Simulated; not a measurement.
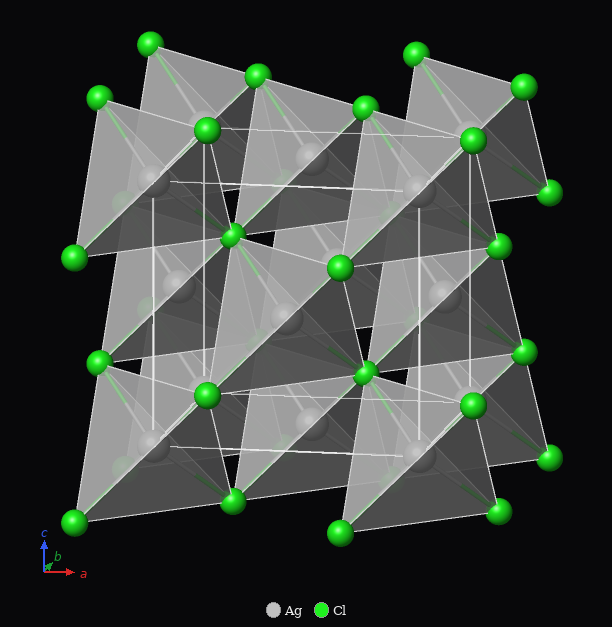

Polyhedral drawing of the structure, looking slightly off an axis. The box is the conventional unit cell; atoms on or close to its faces, edges and corners are drawn wherever they repeat. Some neighbours outside the box are added.

AgCl, zinc blende (sphalerite type), space group F-43m (No. 216), a = 6.219 Å, b = 6.219 Å, c = 6.219 Å, α = 90.00°, β = 90.00°, γ = 90.00°. The model was built from a structure type filled with these elements by a generator (whether the compound takes this form wasn't checked). The cell was then strained or its atoms displaced on purpose. It went into a calculation with the program.

This one geometry was computed with an electronic-structure code (DFT, plane waves, PAW) at three levels of theory: r2SCAN, PBE and HSE06. It was relaxed with r2SCAN and then strained.

How does the band gap change with the level of theory?

PBE: a gap of 1.39 eV, direct; r2SCAN: a gap of 1.79 eV, direct; HSE06: a gap of 2.87 eV, direct.

Collect the results in a table.

| level | cutoff (eV) | k-mesh of the run's cell | gap (eV) | pressure (GPa) |
| --- | --- | --- | --- | --- |
| r2SCAN | 500 | 8×8×8 | 1.79 | -3.0 |
| PBE | 420 | 8×8×8 | 1.39 | -1.9 |
| HSE06 | 420 | 6×6×6 | 2.87 | -2.0 |

Gaps are taken on the k-mesh, the band path or extra points of each run.

Wall times with 2 atoms in the input: PBE single point, 1.7 s; r2SCAN single point, 4.4 s; HSE06 single point, 52 s. They ran on 4 threads of Arm Neoverse N1. Launch command: `dft run input.yaml --threads 4 --pin off --max-ram 3686MiB --backend cpu --events-out ev --progress --plain --runs-dir out`. This isn't a like-for-like benchmark. The hosts were shared, and the program was a development build.
